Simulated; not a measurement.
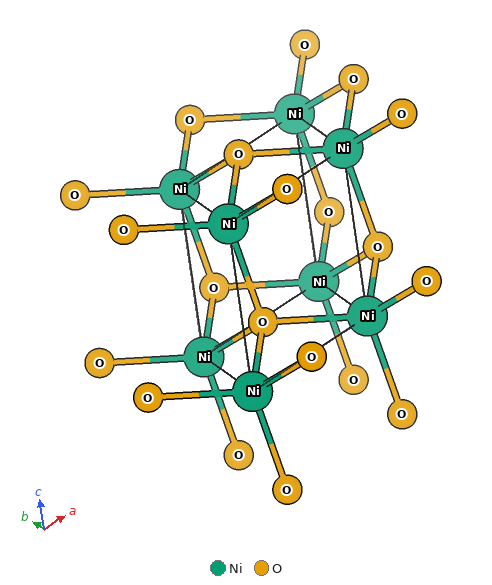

Ball-and-stick representation of a periodic structure, projected slightly off an axis. The box is the simulation cell; atoms on or close to its faces, edges and corners are drawn wherever they repeat. The bonded neighbours beyond the faces are included.

```xyz
2
Lattice="0.0000 2.1767 2.1767 2.1767 0.0000 2.1767 2.1767 2.1767 0.0000" Properties=species:S:1:pos:R:3 pbc="T T T"
Ni    0.0000    0.0000    0.0000
O     1.0884    1.0884    1.0884
```

Results below were computed with DFT, PAW plane waves, r2SCAN; the settings were a basis cut at 500 eV, a 9×9×9 sampling of the Brillouin zone, Gaussian smearing of 0.041 eV, collinear spins. The state is ferromagnetic. The pressure of the cell is 11 GPa.

Question: State the Bader charges by element.

Answer: Ni +1.16 e; O -1.16 e.

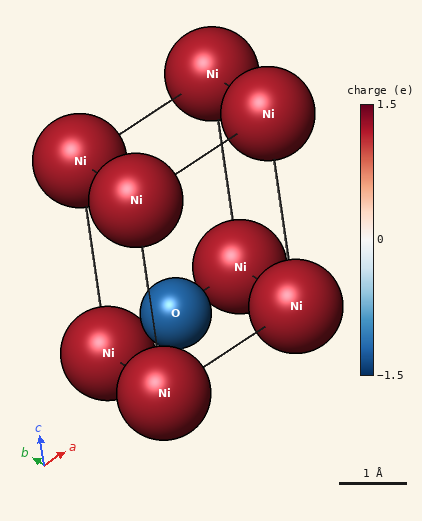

The atoms coloured by those charges.

Shown is a generated cell, made by putting these elements into a known structure type (the compound may or may not exist in this form), as it stood before any relaxation. It went into a calculation with the program.

At this level of theory the cell isn't at rest (compressed, at 11 GPa), so its distances can differ from those at equilibrium, the more so the softer the solid, and its magnetic state may change on relaxation.

The run behind this (2 atoms in its input) took 18 s on one thread (processor not recorded). The program was a development build.
